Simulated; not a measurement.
## Run report: MoSe₂, band-structure calculation (part 2 of 2)

Continued. System: MoSe₂ (P6₃/mmc, 6 atoms in the cell). Method: DFT, r2SCAN with spin-orbit coupling, plane waves, PAW; cutoff 500 eV, 12×12×2 k-mesh, Fermi–Dirac smearing of 0.02 eV. The structure was built on a prototype by a generator. The geometry comes from this level: r2scan-rvv10 (a point of a series of strains). It belongs to a series of runs on one base structure; here: hydrostatic strain -4.0%.

Geometry of the input (Å; fractional positions):
```
3.1732  0.0000  0.0000
-1.5866  2.7481  0.0000
0.0000  0.0000  12.5643
Mo 0.3333  0.6667  0.2500
Mo 0.6667  0.3333  0.7500
Se 0.6667  0.3333  0.3846
Se 0.6667  0.3333  0.1154
Se 0.3333  0.6667  0.8846
Se 0.3333  0.6667  0.6154
```

## Output, continued
```
  k-point 0: bands = ["-48.9375", "-48.9375", "-48.9375", "-48.9375", "-35.1063", "-35.1063", "-35.1062", "-35.1062", "-35.1060", "-35.1060", "-35.1059", "-35.1059", "-35.0729", "-35.0729", "-35.0729", "-35.0729", "-35.0722", "-35.0722", "-35.0722", "-35.0722", "-34.2181", "-34.2181", "-34.2180", "-34.2180", "-34.2176", "-34.2176", "-34.2175", "-34.2175", "-34.1904", "-34.1904", "-34.1897", "-34.1897", "-34.1894", "-34.1894", "-34.1887", "-34.1887", "-34.1747", "-34.1747", "-34.1739", "-34.1739", "-34.1739", "-34.1739", "-34.1731", "-34.1731", "-23.9337", "-23.9337", "-23.9336", "-23.9336", "-21.5692", "-21.5692", "-21.5691", "-21.5691", "-21.3429", "-21.3429", "-21.3429", "-21.3429", "-1.9004", "-1.9004", "-1.4032", "-1.4032", "-0.9480", "-0.9480", "-0.2227", "-0.2227", "6.8230", "6.8230", "8.3969", "8.3969", "9.9174", "9.9174", "11.5753", "11.5753", "11.5969", "11.5969", "11.5973", "11.5973", "11.6074", "11.6074", "12.4292", "12.4292", "12.6550", "12.6550", "12.6819", "12.6819", "12.7806", "12.7806", "12.8542", "12.8542", "13.2561", "13.2561", "14.0483", "14.0483", "16.8842", "16.8842", "16.9930", "16.9930", "17.0004", "17.0004", "17.1471", "17.1471", "17.2360", "17.2360"]
  k-point 1: bands = ["-48.9375", "-48.9375", "-48.9375", "-48.9375", "-35.1063", "-35.1063", "-35.1063", "-35.1063", "-35.1060", "-35.1060", "-35.1060", "-35.1060", "-35.0729", "-35.0729", "-35.0729", "-35.0729", "-35.0722", "-35.0722", "-35.0722", "-35.0722", "-34.2181", "-34.2181", "-34.2181", "-34.2181", "-34.2176", "-34.2176", "-34.2176", "-34.2176", "-34.1901", "-34.1901", "-34.1901", "-34.1901", "-34.1890", "-34.1890", "-34.1890", "-34.1890", "-34.1745", "-34.1745", "-34.1745", "-34.1745", "-34.1733", "-34.1733", "-34.1733", "-34.1733", "-23.9336", "-23.9336", "-23.9336", "-23.9336", "-21.5691", "-21.5691", "-21.5691", "-21.5691", "-21.3429", "-21.3429", "-21.3429", "-21.3429", "-1.7258", "-1.7258", "-1.7258", "-1.7258", "-0.5157", "-0.5157", "-0.5157", "-0.5157", "7.4174", "7.4174", "7.4174", "7.4174", "11.2055", "11.2055", "11.2055", "11.2055", "11.5858", "11.5858", "11.5858", "11.5858", "11.6259", "11.6259", "11.6259", "11.6259", "12.6202", "12.6202", "12.6202", "12.6202", "12.8173", "12.8173", "12.8173", "12.8173", "13.8334", "13.8334", "13.8334", "13.8334", "16.8991", "16.8991", "16.8991", "16.8991", "17.1642", "17.1642", "17.1642", "17.1642", "17.1971", "17.1971"]
  k-point 2: bands = ["-48.9347", "-48.9347", "-48.9346", "-48.9346", "-35.1061", "-35.1061", "-35.1060", "-35.1060", "-35.1059", "-35.1059", "-35.1058", "-35.1058", "-35.0729", "-35.0729", "-35.0728", "-35.0728", "-35.0722", "-35.0722", "-35.0721", "-35.0721", "-34.2178", "-34.2178", "-34.2177", "-34.2177", "-34.2174", "-34.2174", "-34.2173", "-34.2173", "-34.1904", "-34.1904", "-34.1898", "-34.1898", "-34.1895", "-34.1895", "-34.1888", "-34.1888", "-34.1746", "-34.1746", "-34.1739", "-34.1739", "-34.1736", "-34.1736", "-34.1730", "-34.1730", "-23.9404", "-23.9404", "-23.9404", "-23.9404", "-21.5723", "-21.5723", "-21.5722", "-21.5722", "-21.3613", "-21.3613", "-21.3613", "-21.3613", "-1.7817", "-1.7817", "-1.2869", "-1.2869", "-0.8721", "-0.8721", "-0.1634", "-0.1634", "6.9635", "6.9635", "8.5367", "8.5367", "9.8238", "9.8238", "11.2937", "11.2937", "11.3309", "11.3309", "11.6922", "11.6922", "11.7224", "11.7224", "12.0994", "12.0994", "12.4567", "12.4567", "12.5290", "12.5290", "12.6189", "12.6189", "12.7416", "12.7416", "13.4959", "13.4959", "13.8796", "13.8796", "16.7417", "16.7417", "16.7736", "16.7736", "16.8196", "16.8196", "16.8758", "16.8758", "16.9912", "16.9912"]
  k-point 37: bands = ["-48.8892", "-48.8892", "-48.8892", "-48.8892", "-35.1041", "-35.1041", "-35.1028", "-35.1028", "-35.1027", "-35.1027", "-35.1024", "-35.1024", "-35.0731", "-35.0731", "-35.0724", "-35.0724", "-35.0723", "-35.0723", "-35.0706", "-35.0706", "-34.2143", "-34.2143", "-34.2129", "-34.2129", "-34.2128", "-34.2128", "-34.2128", "-34.2128", "-34.1925", "-34.1925", "-34.1908", "-34.1908", "-34.1899", "-34.1899", "-34.1888", "-34.1888", "-34.1733", "-34.1733", "-34.1727", "-34.1727", "-34.1718", "-34.1718", "-34.1706", "-34.1706", "-24.0696", "-24.0696", "-24.0445", "-24.0445", "-21.6743", "-21.6743", "-21.6240", "-21.6240", "-21.6100", "-21.6100", "-21.5931", "-21.5931", "0.9420", "0.9420", "0.9454", "0.9454", "0.9915", "0.9915", "1.0436", "1.0436", "7.8989", "7.8989", "8.0201", "8.0201", "8.3716", "8.3716", "8.5281", "8.5281", "9.1721", "9.1721", "9.2482", "9.2482", "9.4442", "9.4442", "9.5552", "9.5552", "10.6501", "10.6501", "10.7864", "10.7864", "11.0857", "11.0857", "11.1170", "11.1170", "13.5738", "13.5738", "13.7428", "13.7428", "15.7237", "15.7237", "15.7434", "15.7434", "16.2037", "16.2037", "16.2157", "16.2157", "17.1573", "17.1573"]
```

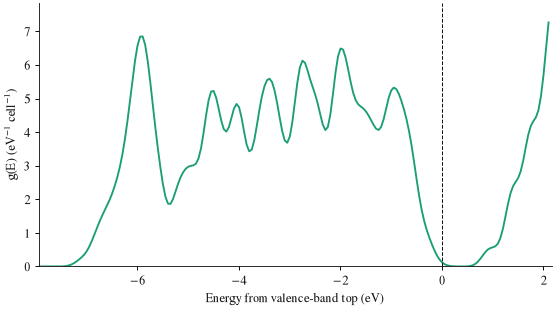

Fig. 1: Density of states (the curve is built from the levels of the k mesh with Gaussians 0.3 eV wide, which also blur the band edges), with energies from the valence-band top. There is a gap of 0.85 eV on the k-point mesh. The curves stop near 1.7 eV above the Fermi level, where the computed bands end. Small ripples come from the finite k-point mesh.

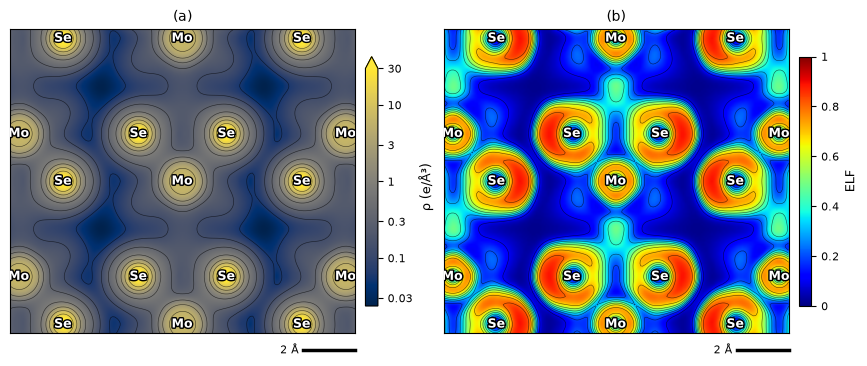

Fig. 2: (a) valence pseudo-density; (b) ELF on the (110) plane of the conventional cell. The section cuts through Mo and Se sites. Mo–Se (2.49 Å): ρ is about 0.57 e/Å³ halfway; the ELF is about 0.50 at the midpoint. Away from the nuclei the density in this plane falls to 0.02 e/Å³ at its lowest. The strong features right at Mo lie inside the PAW spheres (semicore, d or f shells) and say nothing about bonding. The plotted fields are those of the smooth pseudo-waves, so they aren't physical inside the PAW spheres.

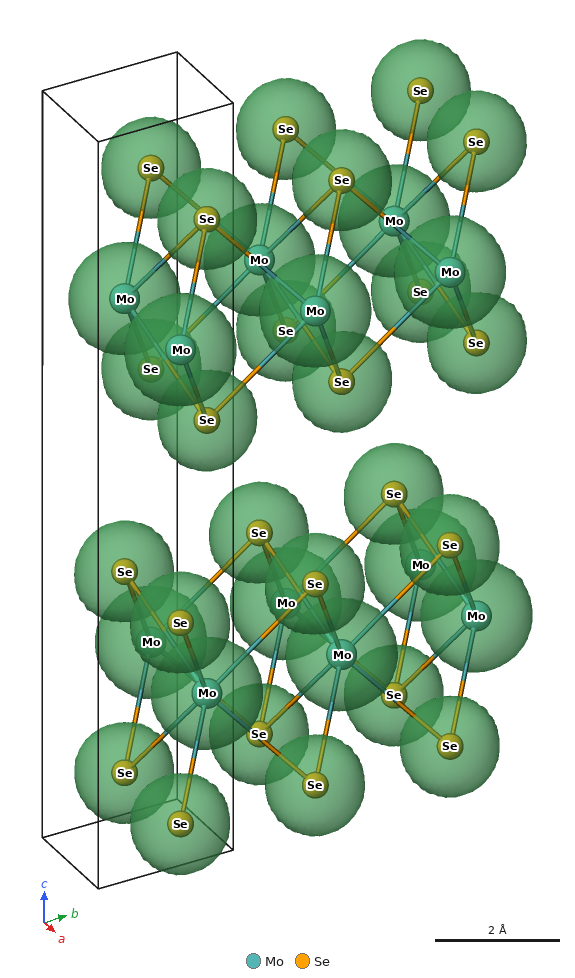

Fig. 3: Isosurface of the valence pseudo-density at 1 e/Å³ (green), seen slightly off an axis. Sticks mark near contacts. The outline is the cell set on symmetry axes. At this value the density breaks into separate islands; it holds about 70 % of the electrons treated as valence (semicore included). It is pinched off along the Mo–Se (2.49 Å) contacts. On the grid the lowest density along these lines, outside the cores, is 0.56 e/Å³ (Mo–Se, 2.49 Å).

Run time: the run behind this (6 atoms in its input) took 19 s of wall time on one NVIDIA H100 GPU, with 2 threads of AMD EPYC 7R13 (Zen 3). The host was shared, so the time is rough. The program was a development build.
